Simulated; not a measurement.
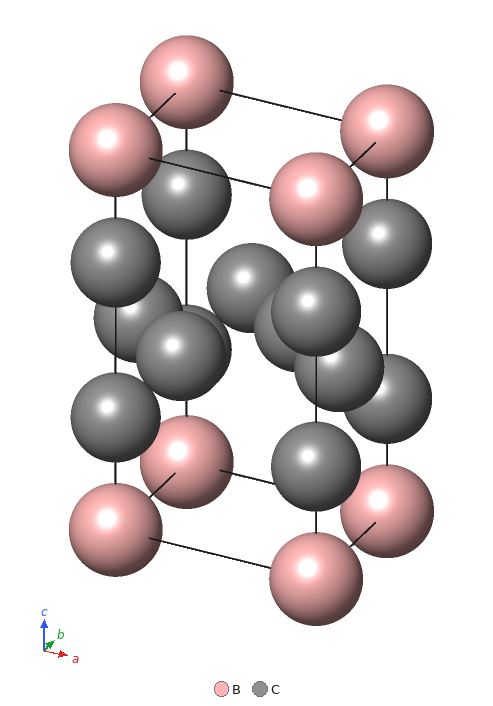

An orthographic spheres-only view of the structure, slightly off an axis. The parallelepiped is the conventional unit cell. Cell: a = 3.61 Å, b = 3.61 Å, c = 5.03 Å, α = 90.00°, β = 90.00°, γ = 120.00°.

Starting structure: a random cell made by a generator, so it need not be a real form of the compound. Earlier steps of the study may have refined or changed the cell and positions. It went into a calculation with the program.

Question: Give a description of the structure.

Answer: The compound is BC5. Space group: P-62m (No. 189). Lattice: primitive hexagonal. It has 6 atoms to the cell (1 B, 5 C). Around each B lie two C in a linear arrangement at about 1.5 Å. C takes two kinds of site: 3g with two C in a bent arrangement at about 1.6 Å; 2e with three C and one B (about 1.6 Å to C, 1.5 Å to B).

The calculation used DFT PBE, scalar-relativistic, plane waves, PAW, with cutoff 420 eV, a 12×12×8 k-point grid, Gaussian smearing of 0.1 eV, no spin polarisation.

Question: Does it come out as a metal, or with a gap?

Answer: No gap: in this calculation bands cross the Fermi level.

Question: What are the atomic charges by Bader's partition?

Answer: B +1.64 e; C -0.84 to +0.01 e.

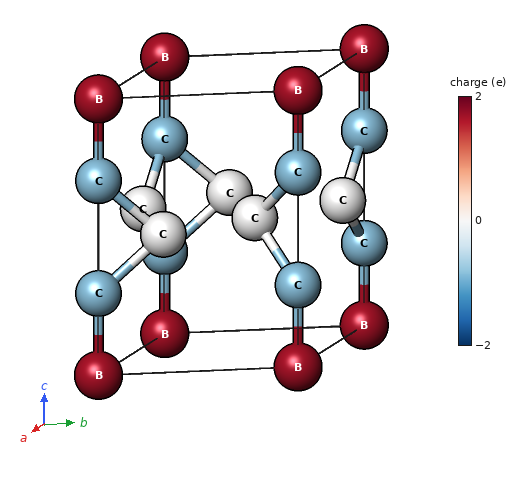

The atoms coloured by those charges. The run's cell of 6 atoms is drawn.

Question: Does the calculation find this structure at rest?

Answer: Yes. All forces vanish to within 0.01 eV/Å. The pressure is 0.0 GPa, close to zero.

Time and hardware: the PBE single point behind this (6 atoms in its input) needed 2 min of wall time on one thread of Arm Neoverse V2, with a peak memory of 0.41 GiB. The command was `dft run input.yaml --threads 1 --pin off --max-ram 2560MiB --backend cpu --events-out ev --progress --plain --runs-dir out`. The host was shared, and the program was a development build.
